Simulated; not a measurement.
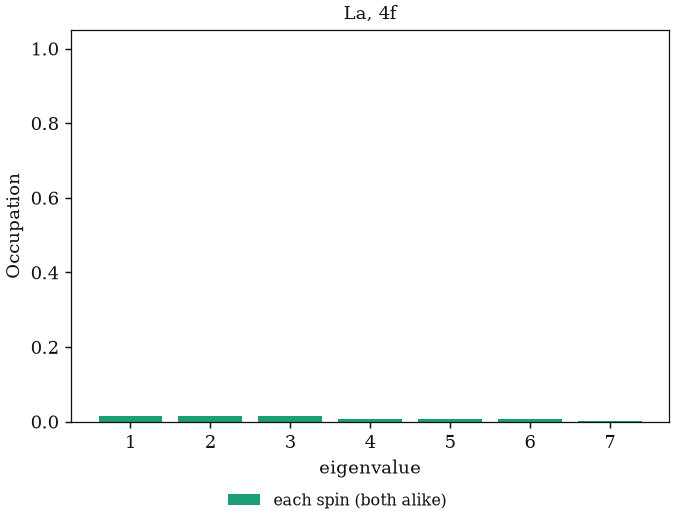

Eigenvalues of the local occupation matrix of the f shell (Löwdin-orthogonalised atomic projectors).

System: LaP, space group Fm-3m, 2 atoms in the cell, rocksalt type.

```yaml
crystal:
  lattice:
    - [0.00000, 3.01250, 3.01250]
    - [3.01250, 0.00000, 3.01250]
    - [3.01250, 3.01250, 0.00000]
  atoms:
    - { symbol: La, position: [0.50000, 0.50000, 0.50000] }
    - { symbol: P, position: [0.00000, 0.00000, 0.00000] }
```

Level of theory: DFT PBE0 + D4, scalar-relativistic, plane waves, PAW, no spin polarisation, 6×6×6 k mesh, 420 eV cutoff, Gaussian smearing of 0.05 eV.

Q: What configuration do these occupations show?

A: Counting eigenvalues over 0.6 as filled, La has 0 filled f states (f⁰); the eigenvalues sum to 0.1.

The run behind this (2 atoms in its input) took 29 s of wall time on 4 threads of Arm Neoverse N1, with a peak memory of 1.6 GiB. The host was shared, so the time is rough. The program was a development build.
